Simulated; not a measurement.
# Run report: TiI3, single-point calculation (part 1 of 2)

- system: TiI3 (Pm-3m, 4 atoms in the cell)
- method: DFT PBE+U, scalar-relativistic, plane waves, PAW, Ueff = 4 eV on Ti atom 1 d, spin-polarised

The structure was built on a prototype by a generator; it need not be a known phase. It belongs to a series of runs on one base structure; here: random orbitals: harmonics, high filling. Figures and captions count atoms from 1; the log counts them from 0 in places.

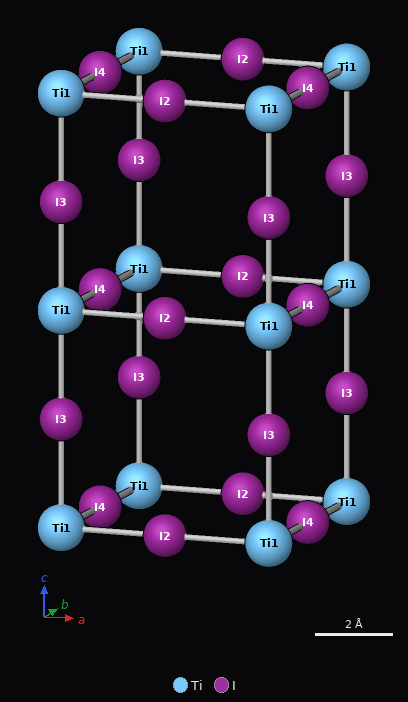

*The structure (ball-and-stick view of the cell of the calculation, repeated 1 × 1 × 2, seen slightly off an axis; atoms are numbered from 1 in the order of the input). An atom can appear more than once, as a periodic image.*

**Input file**
```yaml
crystal:
  lattice:
    - [5.77801435, 0.0, 0.0]
    - [0.0, 5.77801435, 0.0]
    - [0.0, 0.0, 5.77801435]
  atoms:
    - { symbol: Ti, position: [0.0, 0.0, 0.0], spin: 1.0 }
    - { symbol: I, position: [0.5, 0.0, 0.0] }
    - { symbol: I, position: [0.0, 0.0, 0.5] }
    - { symbol: I, position: [0.0, 0.5, 0.0] }
basis:
  ecutwfc: 420
  ecutrho_ratio: 4
kpoints:
  mp_grid: { grid: [4, 4, 4] }
hamiltonian:
  xc: pbe
  hubbard:
    sites:
      - { site: 0, l: d, u_eff: 4.0, starting_ns: [{ spin: up, occupation_matrix: s0up }, { spin: down, occupation_matrix: s0down }] }
    occupation_matrices:
      s0up:
        matrix:
          - [0.02, 0.0, 0.0, 0.0, 0.0]
          - [0.0, 0.97, 0.0, 0.0, 0.0]
          - [0.0, 0.0, 0.02, 0.0, 0.0]
          - [0.0, 0.0, 0.0, 0.02, 0.0]
          - [0.0, 0.0, 0.0, 0.0, 0.02]
      s0down:
        matrix:
          - [0.02, 0.0, 0.0, 0.0, 0.0]
          - [0.0, 0.02, 0.0, 0.0, 0.0]
          - [0.0, 0.0, 0.02, 0.0, 0.0]
          - [0.0, 0.0, 0.0, 0.02, 0.0]
          - [0.0, 0.0, 0.0, 0.0, 0.02]
    ns_hold: until_converged
scf:
  occupations: { method: gaussian, width: 0.05 }
  lower_state_search: "off"
  max_iter: 150
output:
  forces: true
  stress: true
  eigenvalues: true
  populations: true
  hubbard: { sites: [{ site: 0, l: d }] }
  write_density: true
  write_potential: true
  elf: true
  volumetric_format: npy
magnetization:
  spin_polarized: true
```

Run on 2 threads of Arm Neoverse V2, 24 GiB of memory available, shared host.

Run as:
```bash
dft run input.yaml --threads 2 --pin off --max-ram 3072MiB --backend cpu --events-out ev --progress --plain --runs-dir out
```

**Output**
```
Warning: crystal.symmetry: narrowed to the stabiliser of the occupation matrices — unitary ops 48 → 16; lowered by the specified shell (site 0, l: d); largest admitted image defect 8.9e-16, smallest excluded 9.5e-1 — at a splitting's scale: the group the occupation matrices' own texture admits
Ti: projections on atomic orbitals take those of the free atom [Ne] 3s2 3p6 3d2 4s2, of charge +0.00 (hamiltonian.pseudopotentials.projection_atoms); the dataset's partial waves leave at most 4.1e-7 of an orbital's norm unspanned inside its sphere
I: projections on atomic orbitals take those of the free atom [Kr] 4d10 5s2 5p5, of charge +0.00 (hamiltonian.pseudopotentials.projection_atoms); the dataset's partial waves leave at most 9.4e-6 of an orbital's norm unspanned inside its sphere
Engine: dft, aarch64-unknown-linux-gnu
Pseudopotentials: kind: paw
Pseudopotential: Ti, paw, valence charge 12, recommended cutoff 420 eV (normal), Ti.paw
Pseudopotential: I, paw, valence charge 17, recommended cutoff 420 eV (normal), I.paw
Functional definition: PBE
  parameter kappa = 0.804
  parameter beta = 0.06672455060314922
  exchange = pbe_x(kappa = kappa, mu = beta*pi^2/3)
  correlation = pbe_c(beta = beta)
Crystal: 4 atoms, lattice volume = 192.902 Å³
Basis set: ecut = 420 eV, 3791 PW (Γ), exchange–correlation on 80×80×80 points (8 copies of the dense FFT grid, shifted against one another)
Bands: 39, of which v1, the nominal top of the filled ones, is band 32 counted from 1 (31 counted from 0)
Symmetry: 16 space group operations
k-points: 18 of 64
Non-local potential: Ti, projectors of the file, l = 0: 3, l = 1: 2, l = 2: 3, l = 3: 1
Non-local potential: I, projectors of the file, l = 0: 2, l = 1: 2, l = 2: 2, l = 3: 2
PAW form: soft (Blöchl's): semilocal exchange-correlation on the pseudo side does not see the compensation charge
PAW one-centre angular grid: Ti, 590 points (default); XC on 64 Gauss nodes
PAW one-centre angular grid: I, 590 points (default); XC on 64 Gauss nodes
Initial density: superposition of atomic densities (chi_scale 0.1, normalization cell, long waves kept (reshape's long-wave potential 0.01 eV rms))
Starting moments: Σ|m| = 1 μB on 1 of 4 sites
Initial wavefunctions: pseudopotential atomic-orbital guess
Functional: x = pbe(κ = 0.804, μ = 0.2195149727645171), c = pbe(β = 0.06672455060314922)
iter 1 solved again at ethr=1.26e-3 eV; its pass at ethr=3.10e-3 eV (dr2=7.96e-1 eV) is discarded
SCF iter   1: F=—  HF=-25037.301810 eV  |F-HF|=—  |Δ(HF+E_count)|=         —  Δρ=2.17e-2 (↑2.17e-2 ↓9.36e-3)  dr2=8.06e-1  dr2_m=2.02e-1  M=1.001 μB ∫|m|=1.254 μB  β_m=1.00  ethr=1.26e-3  ⟨swp⟩=1.1  Hψ=8551  notcnv=0
preconditioner: auto → Resta (q_TF=auto, 2.264 Å⁻¹)  ε∞=4.3  [insulator: Δε(μ)=0.175 eV  Ē_g=7.328 eV  σ=0.050 eV  W_gap=0.99  n_scr=32 (ndim 8)  ℏωp=13.4 eV  f_vac=0.269  D(μ)=0.16/eV (n_scr^D=0)  ε∞_Penn≈4.3]
spin=Collinear: Resta preconditioning applied to the charge; magnetization (m = ρ↑ − ρ↓) channel mixes plain (no charge-response kernel on spin).
SCF iter   2: F=—  HF=-25037.369317 eV  |F-HF|=—  |Δ(HF+E_count)|=   6.75e-2  Δρ=1.05e-2 (↑1.05e-2 ↓7.09e-3)  dr2=2.82e-1  dr2_m=1.04e-2  M=1.000 μB ∫|m|=1.221 μB  β_m=1.00  ethr=1.26e-3  ⟨swp⟩=2.8  Hψ=2357  notcnv=0  defer=1
SCF iter   3: F=—  HF=-25037.363653 eV  |F-HF|=—  |Δ(HF+E_count)|=   5.66e-3  Δρ=5.72e-3 (↑5.72e-3 ↓4.50e-3)  dr2=1.00e-1  dr2_m=1.53e-3  M=1.000 μB ∫|m|=1.218 μB  β_m=1.00  ethr=4.48e-4  ⟨swp⟩=2.6  Hψ=2140  notcnv=0  defer=11
SCF iter   4: F=—  HF=-25037.377187 eV  |F-HF|=—  |Δ(HF+E_count)|=   1.35e-2  Δρ=1.19e-3 (↑1.19e-3 ↓1.10e-3)  dr2=7.77e-3  dr2_m=5.29e-5  M=1.000 μB ∫|m|=1.218 μB  β_m=1.00  ethr=1.59e-4  ⟨swp⟩=3.4  Hψ=2865  notcnv=0  defer=20
SCF iter   5: F=—  HF=-25037.390552 eV  |F-HF|=—  |Δ(HF+E_count)|=   1.34e-2  Δρ=4.22e-4 (↑4.22e-4 ↓3.56e-4)  dr2=1.37e-3  dr2_m=1.59e-5  M=1.000 μB ∫|m|=1.212 μB  β_m=0.30  ethr=1.23e-5  ⟨swp⟩=2.0  Hψ=2867  notcnv=0  defer=38
SCF iter   6: F=—  HF=-25037.397144 eV  |F-HF|=—  |Δ(HF+E_count)|=   6.59e-3  Δρ=2.27e-4 (↑2.20e-4 ↓2.27e-4)  dr2=2.98e-4  dr2_m=1.00e-5  M=1.000 μB ∫|m|=1.210 μB  β_m=0.30  ethr=2.18e-6  ⟨swp⟩=2.2  Hψ=2294  notcnv=0  defer=39
SCF iter   7: F=—  HF=-25037.400478 eV  |F-HF|=—  |Δ(HF+E_count)|=   3.33e-3  Δρ=1.53e-4 (↑1.53e-4 ↓1.29e-4)  dr2=1.39e-4  dr2_m=9.63e-6  M=1.000 μB ∫|m|=1.208 μB  β_m=0.30  ethr=4.73e-7  ⟨swp⟩=2.0  Hψ=2445  notcnv=0  defer=39
Mixer restart at iter 7: flushing history
spin-set hold released at iteration 7 (site moments contracting): the magnetisation degrees of freedom join the quasi-Newton model from the next iteration; the mixer history was flushed
SCF iter   8: F=—  HF=-25037.402094 eV  |F-HF|=—  |Δ(HF+E_count)|=   1.62e-3  Δρ=1.28e-4 (↑1.28e-4 ↓7.70e-5)  dr2=3.22e-5  dr2_m=1.08e-5  M=1.000 μB ∫|m|=1.206 μB  β_m=0.65  ethr=2.20e-7  ⟨swp⟩=2.0  Hψ=2201  notcnv=0  defer=39
SCF iter   9: F=—  HF=-25037.403802 eV  |F-HF|=—  |Δ(HF+E_count)|=   1.71e-3  Δρ=1.50e-4 (↑1.50e-4 ↓1.41e-4)  dr2=2.63e-4  dr2_m=1.22e-6  M=1.000 μB ∫|m|=1.202 μB  β_m=0.52  ethr=5.11e-8  ⟨swp⟩=3.0  Hψ=2778  notcnv=0  defer=40
SCF iter  10: F=—  HF=-25037.403758 eV  |F-HF|=—  |Δ(HF+E_count)|=   4.39e-5  Δρ=3.78e-5 (↑3.78e-5 ↓2.79e-5)  dr2=3.77e-6  dr2_m=1.66e-6  M=1.000 μB ∫|m|=1.200 μB  β_m=0.76  ethr=5.11e-8  ⟨swp⟩=2.3  Hψ=2440  notcnv=0  defer=39
SCF iter  11: F=—  HF=-25037.403757 eV  |F-HF|=—  |Δ(HF+E_count)|=   9.38e-7  Δρ=1.21e-5 (↑1.21e-5 ↓1.00e-5)  dr2=1.02e-6  dr2_m=1.56e-7  M=1.000 μB ∫|m|=1.199 μB  β_m=0.88  ethr=5.98e-9  ⟨swp⟩=2.0  Hψ=1600  notcnv=0  defer=39
SCF iter  12: F=—  HF=-25037.403756 eV  |F-HF|=—  |Δ(HF+E_count)|=   1.22e-6  Δρ=2.48e-6 (↑2.48e-6 ↓1.91e-6)  dr2=1.12e-7  dr2_m=2.03e-9  M=1.000 μB ∫|m|=1.199 μB  β_m=0.94  ethr=1.62e-9  ⟨swp⟩=2.0  Hψ=1697  notcnv=0  defer=39
SCF iter  13: F=—  HF=-25037.403756 eV  |F-HF|=—  |Δ(HF+E_count)|=   1.77e-7  Δρ=7.21e-7 (↑7.21e-7 ↓6.17e-7)  dr2=2.65e-9  dr2_m=4.50e-10  M=1.000 μB ∫|m|=1.199 μB  β_m=0.94  ethr=1.78e-10  ⟨swp⟩=2.2  Hψ=1856  notcnv=0  defer=39
Mixer restart at iter 13: flushing history
SCF iter  14: F=—  HF=-25037.404017 eV  |F-HF|=—  |Δ(HF+E_count)|=         —  Δρ=3.25e-6 (↑3.25e-6 ↓1.41e-6)  dr2=1.01e-7  dr2_m=2.20e-9  M=1.000 μB ∫|m|=1.199 μB  β_m=0.94  ethr=4.21e-12  ⟨swp⟩=2.9  Hψ=2622  notcnv=0  defer=39
SCF iter  15: F=—  HF=-25037.850306 eV  |F-HF|=—  |Δ(HF+E_count)|=   4.46e-1  Δρ=1.30e-2 (↑1.30e-2 ↓3.73e-3)  dr2=1.05e0  dr2_m=4.14e-2  M=1.152 μB ∫|m|=1.492 μB  β_m=0.01  ethr=4.21e-12  ⟨swp⟩=8.1  Hψ=5635  notcnv=0  defer=39  recentre
SCF iter  16: F=—  HF=-25037.412568 eV  |F-HF|=—  |Δ(HF+E_count)|=   4.38e-1  Δρ=1.34e-5 (↑1.34e-5 ↓9.13e-6)  dr2=1.62e-6  dr2_m=2.86e-8  M=1.000 μB ∫|m|=1.200 μB  β_m=0.01  ethr=4.21e-12  ⟨swp⟩=7.5  Hψ=5569  notcnv=0  defer=73
SCF iter  17: F=—  HF=-25037.415609 eV  |F-HF|=—  |Δ(HF+E_count)|=   3.04e-3  Δρ=1.81e-4 (↑1.81e-4 ↓1.04e-4)  dr2=2.74e-4  dr2_m=2.85e-6  M=1.000 μB ∫|m|=1.199 μB  β_m=0.02  ethr=4.21e-12  ⟨swp⟩=5.2  Hψ=4999  notcnv=0  defer=81
SCF iter  18: F=—  HF=-25037.439930 eV  |F-HF|=—  |Δ(HF+E_count)|=   2.43e-2  Δρ=1.04e-4 (↑1.04e-4 ↓8.01e-5)  dr2=1.50e-4  dr2_m=1.12e-6  M=1.000 μB ∫|m|=1.203 μB  β_m=0.03  ethr=4.21e-12  ⟨swp⟩=5.5  Hψ=4345  notcnv=0  defer=81
SCF iter  19: F=—  HF=-25037.502562 eV  |F-HF|=—  |Δ(HF+E_count)|=   6.26e-2  Δρ=3.93e-4 (↑3.93e-4 ↓2.24e-4)  dr2=1.67e-3  dr2_m=1.38e-5  M=1.000 μB ∫|m|=1.212 μB  β_m=0.02  ethr=4.21e-12  ⟨swp⟩=6.1  Hψ=4968  notcnv=0  defer=81
SCF iter  20: F=—  HF=-25037.570266 eV  |F-HF|=—  |Δ(HF+E_count)|=   6.77e-2  Δρ=1.15e-3 (↑1.15e-3 ↓5.06e-4)  dr2=1.12e-2  dr2_m=1.96e-4  M=1.000 μB ∫|m|=1.220 μB  β_m=0.03  ethr=4.21e-12  ⟨swp⟩=6.5  Hψ=5066  notcnv=0  defer=81
SCF iter  21: F=—  HF=-25037.728791 eV  |F-HF|=—  |Δ(HF+E_count)|=   1.59e-1  Δρ=9.37e-3 (↑9.37e-3 ↓3.36e-3)  dr2=6.11e-1  dr2_m=1.77e-2  M=1.112 μB ∫|m|=1.361 μB  β_m=0.02  ethr=4.21e-12  ⟨swp⟩=7.2  Hψ=6693  notcnv=0  defer=81  recentre
SCF iter  22: F=—  HF=-25037.702357 eV  |F-HF|=—  |Δ(HF+E_count)|=   2.64e-2  Δρ=7.10e-3 (↑7.10e-3 ↓2.80e-3)  dr2=3.77e-1  dr2_m=9.05e-3  M=1.080 μB ∫|m|=1.320 μB  β_m=0.02  ethr=4.21e-12  ⟨swp⟩=6.0  Hψ=6085  notcnv=0  defer=84
SCF iter  23: F=—  HF=-25037.828538 eV  |F-HF|=—  |Δ(HF+E_count)|=   1.26e-1  Δρ=1.17e-2 (↑1.17e-2 ↓3.92e-3)  dr2=9.45e-1  dr2_m=2.93e-2  M=1.125 μB ∫|m|=1.402 μB  β_m=0.04  ethr=4.21e-12  ⟨swp⟩=7.1  Hψ=5908  notcnv=0  defer=84
SCF iter  24: F=—  HF=-25037.777804 eV  |F-HF|=—  |Δ(HF+E_count)|=   5.07e-2  Δρ=3.66e-3 (↑3.66e-3 ↓8.61e-4)  dr2=7.08e-2  dr2_m=4.64e-3  M=1.044 μB ∫|m|=1.299 μB  β_m=0.15  ethr=4.21e-12  ⟨swp⟩=7.7  Hψ=7486  notcnv=0  defer=85
SCF iter  25: F=—  HF=-25037.779854 eV  |F-HF|=—  |Δ(HF+E_count)|=   2.05e-3  Δρ=4.13e-3 (↑4.13e-3 ↓8.91e-4)  dr2=8.22e-2  dr2_m=6.15e-3  M=1.064 μB ∫|m|=1.321 μB  β_m=0.25  ethr=4.21e-12  ⟨swp⟩=5.7  Hψ=5726  notcnv=0  defer=88
SCF iter  26: F=—  HF=-25037.783863 eV  |F-HF|=—  |Δ(HF+E_count)|=   4.01e-3  Δρ=5.13e-3 (↑5.13e-3 ↓1.04e-3)  dr2=1.19e-1  dr2_m=9.61e-3  M=1.095 μB ∫|m|=1.351 μB  β_m=0.21  ethr=4.21e-12  ⟨swp⟩=5.8  Hψ=5451  notcnv=0  defer=88
SCF iter  27: F=—  HF=-25037.775064 eV  |F-HF|=—  |Δ(HF+E_count)|=   8.80e-3  Δρ=2.58e-3 (↑2.58e-3 ↓6.41e-4)  dr2=2.72e-2  dr2_m=2.68e-3  M=1.026 μB ∫|m|=1.300 μB  β_m=0.30  ethr=4.21e-12  ⟨swp⟩=6.5  Hψ=5757  notcnv=0  defer=88
SCF iter  28: F=—  HF=-25037.770814 eV  |F-HF|=—  |Δ(HF+E_count)|=   4.25e-3  Δρ=1.64e-3 (↑1.64e-3 ↓6.23e-4)  dr2=7.77e-3  dr2_m=1.39e-3  M=1.005 μB ∫|m|=1.289 μB  β_m=0.19  ethr=4.21e-12  ⟨swp⟩=6.1  Hψ=5591  notcnv=0  defer=88
SCF iter  29: F=—  HF=-25037.772786 eV  |F-HF|=—  |Δ(HF+E_count)|=   1.97e-3  Δρ=1.14e-3 (↑1.14e-3 ↓8.12e-4)  dr2=3.53e-3  dr2_m=1.06e-3  M=1.005 μB ∫|m|=1.276 μB  β_m=0.73  ethr=4.21e-12  ⟨swp⟩=7.1  Hψ=5925  notcnv=0  defer=88
SCF iter  30: F=—  HF=-25037.778171 eV  |F-HF|=—  |Δ(HF+E_count)|=   5.38e-3  Δρ=3.17e-3 (↑3.17e-3 ↓7.41e-4)  dr2=4.11e-2  dr2_m=4.22e-3  M=1.050 μB ∫|m|=1.317 μB  β_m=0.81  ethr=4.21e-12  ⟨swp⟩=7.4  Hψ=6121  notcnv=0  defer=88  recentre
SCF iter  31: F=—  HF=-25037.779383 eV  |F-HF|=—  |Δ(HF+E_count)|=   1.21e-3  Δρ=3.17e-3 (↑3.17e-3 ↓8.41e-4)  dr2=4.02e-2  dr2_m=4.48e-3  M=1.050 μB ∫|m|=1.329 μB  β_m=0.51  ethr=4.21e-12  ⟨swp⟩=6.1  Hψ=5506  notcnv=0  defer=88
SCF iter  32: F=—  HF=-25037.780716 eV  |F-HF|=—  |Δ(HF+E_count)|=   1.33e-3  Δρ=3.59e-3 (↑3.59e-3 ↓9.80e-4)  dr2=5.35e-2  dr2_m=5.68e-3  M=1.054 μB ∫|m|=1.342 μB  β_m=0.58  ethr=4.21e-12  ⟨swp⟩=5.0  Hψ=4507  notcnv=0  defer=88
SCF iter  33: F=—  HF=-25037.780298 eV  |F-HF|=—  |Δ(HF+E_count)|=   4.18e-4  Δρ=3.49e-3 (↑3.49e-3 ↓8.92e-4)  dr2=5.02e-2  dr2_m=5.26e-3  M=1.057 μB ∫|m|=1.337 μB  β_m=0.38  ethr=4.21e-12  ⟨swp⟩=5.0  Hψ=4544  notcnv=0  defer=88
SCF iter  34: F=—  HF=-25037.780042 eV  |F-HF|=—  |Δ(HF+E_count)|=   2.56e-4  Δρ=3.31e-3 (↑3.31e-3 ↓8.28e-4)  dr2=4.56e-2  dr2_m=4.86e-3  M=1.059 μB ∫|m|=1.333 μB  β_m=0.13  ethr=4.21e-12  ⟨swp⟩=5.1  Hψ=4924  notcnv=0  defer=88
SCF iter  35: F=—  HF=-25037.777429 eV  |F-HF|=—  |Δ(HF+E_count)|=   2.61e-3  Δρ=1.85e-3 (↑1.85e-3 ↓7.16e-4)  dr2=1.07e-2  dr2_m=2.11e-3  M=1.031 μB ∫|m|=1.302 μB  β_m=0.17  ethr=4.21e-12  ⟨swp⟩=6.2  Hψ=5647  notcnv=0  defer=88
SCF iter  36: F=—  HF=-25037.777794 eV  |F-HF|=—  |Δ(HF+E_count)|=   3.66e-4  Δρ=1.60e-3 (↑1.60e-3 ↓7.09e-4)  dr2=6.59e-3  dr2_m=1.72e-3  M=1.031 μB ∫|m|=1.303 μB  β_m=0.55  ethr=4.21e-12  ⟨swp⟩=6.0  Hψ=5396  notcnv=0  defer=88
SCF iter  37: F=—  HF=-25037.782440 eV  |F-HF|=—  |Δ(HF+E_count)|=   4.65e-3  Δρ=3.29e-3 (↑3.29e-3 ↓6.83e-4)  dr2=3.79e-2  dr2_m=4.96e-3  M=1.080 μB ∫|m|=1.356 μB  β_m=0.49  ethr=4.21e-12  ⟨swp⟩=6.6  Hψ=6011  notcnv=0  defer=88  recentre
SCF iter  38: F=—  HF=-25037.781685 eV  |F-HF|=—  |Δ(HF+E_count)|=   7.56e-4  Δρ=2.85e-3 (↑2.85e-3 ↓4.48e-4)  dr2=2.60e-2  dr2_m=3.87e-3  M=1.091 μB ∫|m|=1.353 μB  β_m=0.89  ethr=4.21e-12  ⟨swp⟩=6.0  Hψ=4928  notcnv=0  defer=88
SCF iter  39: F=—  HF=-25037.781958 eV  |F-HF|=—  |Δ(HF+E_count)|=   2.73e-4  Δρ=3.71e-3 (↑3.71e-3 ↓4.49e-4)  dr2=5.23e-2  dr2_m=5.56e-3  M=1.107 μB ∫|m|=1.365 μB  β_m=0.86  ethr=4.21e-12  ⟨swp⟩=6.4  Hψ=6076  notcnv=0  defer=88
SCF iter  40: F=—  HF=-25037.782915 eV  |F-HF|=—  |Δ(HF+E_count)|=   9.57e-4  Δρ=3.82e-3 (↑3.82e-3 ↓3.58e-4)  dr2=5.41e-2  dr2_m=6.01e-3  M=1.116 μB ∫|m|=1.372 μB  β_m=0.06  ethr=4.21e-12  ⟨swp⟩=5.4  Hψ=4603  notcnv=0  defer=88
SCF iter  41: F=—  HF=-25037.779365 eV  |F-HF|=—  |Δ(HF+E_count)|=   3.55e-3  Δρ=1.67e-3 (↑1.67e-3 ↓5.14e-4)  dr2=4.32e-3  dr2_m=1.90e-3  M=1.083 μB ∫|m|=1.335 μB  β_m=0.25  ethr=4.21e-12  ⟨swp⟩=6.7  Hψ=6302  notcnv=0  defer=88
SCF iter  42: F=—  HF=-25037.783411 eV  |F-HF|=—  |Δ(HF+E_count)|=   4.05e-3  Δρ=2.10e-3 (↑2.10e-3 ↓4.15e-4)  dr2=8.52e-3  dr2_m=2.65e-3  M=1.110 μB ∫|m|=1.369 μB  β_m=0.73  ethr=4.21e-12  ⟨swp⟩=6.7  Hψ=5939  notcnv=0  defer=88
SCF iter  43: F=—  HF=-25037.786756 eV  |F-HF|=—  |Δ(HF+E_count)|=   3.34e-3  Δρ=3.70e-3 (↑3.70e-3 ↓4.89e-4)  dr2=4.73e-2  dr2_m=6.12e-3  M=1.116 μB ∫|m|=1.394 μB  β_m=0.33  ethr=4.21e-12  ⟨swp⟩=6.5  Hψ=5832  notcnv=0  defer=88  recentre
```

Run time: the run behind this (4 atoms in its input) took 2.2 min on 2 threads of Arm Neoverse V2. The machine was shared, and the program was a development build.
